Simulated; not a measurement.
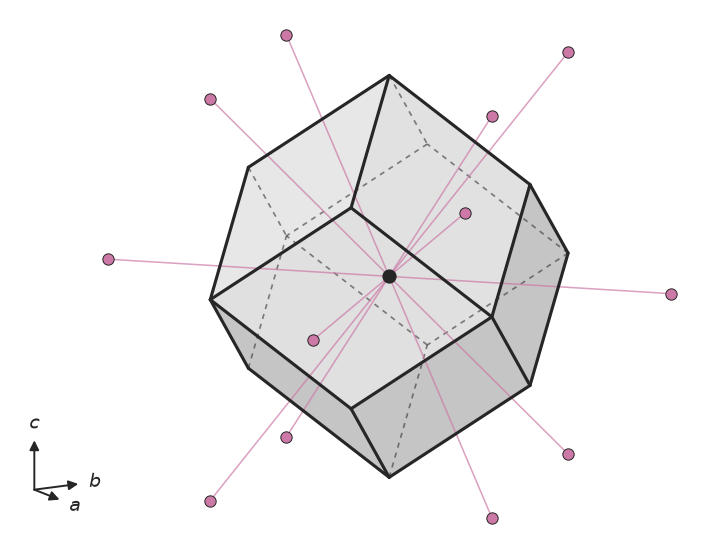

For HgSe, the input geometry of an electronic-structure calculation (not necessarily at equilibrium); the starting structure was generated, so it need not be a known form of this composition: the Wigner–Seitz cell of the crystal's lattice, with lines to the lattice points that define its faces. All values are computed from the atomic coordinates in the standard setting (tolerance 0.002 Å).

a = 6.185 Å, b = 6.185 Å, c = 6.185 Å, α = 90.00°, β = 90.00°, γ = 90.00°; lattice centring F.

### Which of Fedorov's five parallelohedra is it?

A rhombic dodecahedron: 12 faces (12 with 4 edges), 24 edges, 14 vertices. Its volume is that of the primitive cell, 59.2 Å³.

### Which lattice vectors do the faces bisect?

```tsv
example	length (Å)	faces	edges of each	area (Å²)
1/2 a + 1/2 b	4.37	12	4	6.8
```

Time and hardware: the HSE06 single point behind this (2 atoms in its input) needed 23 s of wall time on 4 threads (processor not recorded). The program was a development build.
